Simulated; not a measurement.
SnGe

```
CELL_PARAMETERS angstrom
6.24360 0.00000 0.00000
0.00000 0.00000 -6.24360
0.00000 6.24360 0.00000
ATOMIC_POSITIONS crystal
Ge 0.50000 0.50000 0.00000
Ge 0.00000 0.50000 0.50000
Ge 0.00000 0.00000 0.00000
Ge 0.50000 0.00000 0.50000
Sn 0.25000 0.75000 0.25000
Sn 0.75000 0.75000 0.75000
Sn 0.75000 0.25000 0.25000
Sn 0.25000 0.25000 0.75000
```

Space group F-43m; a generated structure, not necessarily the stable one; changed on purpose from its base cell (volume × 1.012 of the coarse rest volume).

Theory: DFT PBE, scalar-relativistic, plane waves, PAW.

What can the converged valence pseudo-density and electron localisation function tell about the bonding?

Answer. Sn–Ge (2.70 Å): the density is about 0.38 e/Å³ at the midpoint; the ELF peaks at about 0.70 between the atoms.

Does the calculation make it a metal, or give it a gap?

Answer. It has no gap at the Fermi level in this calculation.

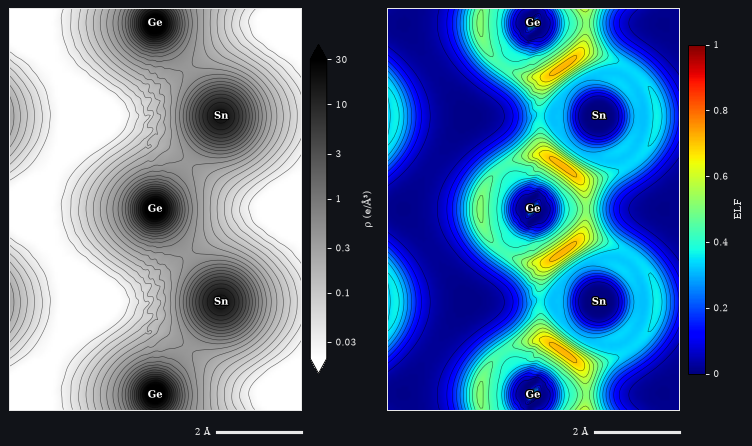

Computed valence pseudo-density and electron localisation function on the (110) plane of the conventional cell, in this order. 

Core electrons are frozen (PAW), and the valence fields are smoothed inside the atomic spheres.

Cost: the PBE single point behind this (2 atoms in its input) needed 20 s (wall time) on one thread of Arm Neoverse N1. The command was `dft run input.yaml --threads 1 --pin off --max-ram 1228MiB --backend cpu --events-out ev --progress --plain --runs-dir out`. The host was shared, so the time is rough. The program was a development build.
